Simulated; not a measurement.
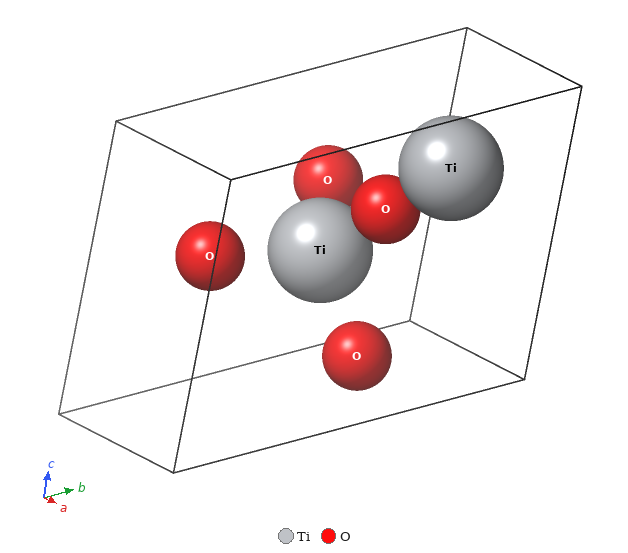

A spheres-only rendering, viewed slightly off an axis. The parallelepiped is the simulation cell.

The program read this input:
```yaml
crystal:
  lattice:
    - [0.0, 4.1972219452, 4.1972219452]
    - [4.1972219452, 0.0, 4.1972219452]
    - [4.1972219452, 4.1972219452, 0.0]
  atoms:
    - { symbol: Ti, position: [0.75, 0.75, 0.75] }
    - { symbol: Ti, position: [0.5, 0.5, 0.5] }
    - { symbol: O, position: [0.625, 0.625, 0.625] }
    - { symbol: O, position: [0.625, 0.625, 0.125] }
    - { symbol: O, position: [0.625, 0.125, 0.625] }
    - { symbol: O, position: [0.125, 0.625, 0.625] }
basis:
  ecutwfc: 420
kpoints:
  mp_grid: { grid: [6, 6, 6] }
  band_path:
    path:
      - [[0.0, 0.0, 0.0], [0.5, 0.0, 0.5], [0.625, 0.25, 0.625]]
      - [[0.375, 0.375, 0.75], [0.0, 0.0, 0.0], [0.5, 0.5, 0.5], [0.5, 0.25, 0.75], [0.5, 0.0, 0.5]]
    npoints: 14
hamiltonian:
  xc: pbe
scf:
  occupations: { method: gaussian, width: 0.02 }
  n_extra_bands: 15
output:
  forces: true
  stress: true
  eigenvalues: true
  populations: true
  dos: { projected: true, de: 0.02, nscf_kmesh: { grid: [9, 9, 9] } }
  bader: true
  write_density: true
  write_potential: true
  elf: true
  volumetric_format: npy
```
Run as:
```sh
dft run input.yaml --threads 1 --pin off --max-ram 2560MiB --backend cpu --events-out ev --progress --plain --runs-dir out
```

Electronic-structure method: DFT PBE, scalar-relativistic, plane waves, PAW. Parameters: wavefunction cutoff 420 eV, a 6×6×6 k-point grid, Gaussian smearing of 0.02 eV, no spin polarisation.

Give the Bader charge of each element.

Ti +2.22 e; O -1.11 e.

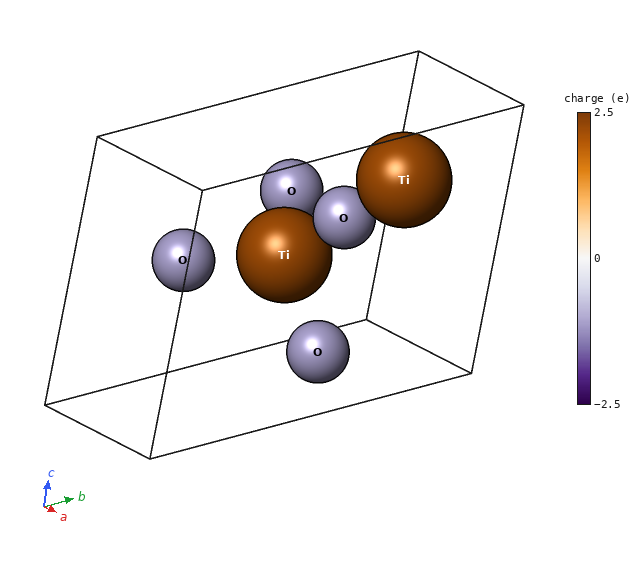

The atoms coloured by those charges.

The cell started as a structure type filled with these elements by a generator (whether the compound takes this form wasn't checked). Earlier steps of the study may have refined or changed the cell and positions. It went into a calculation with the program.

The PBE single point behind this (6 atoms in its input) took 67 s (wall time) on one thread of Arm Neoverse V2, with a peak memory of 0.51 GiB. The host was shared, so the time is rough. The program was a development build.
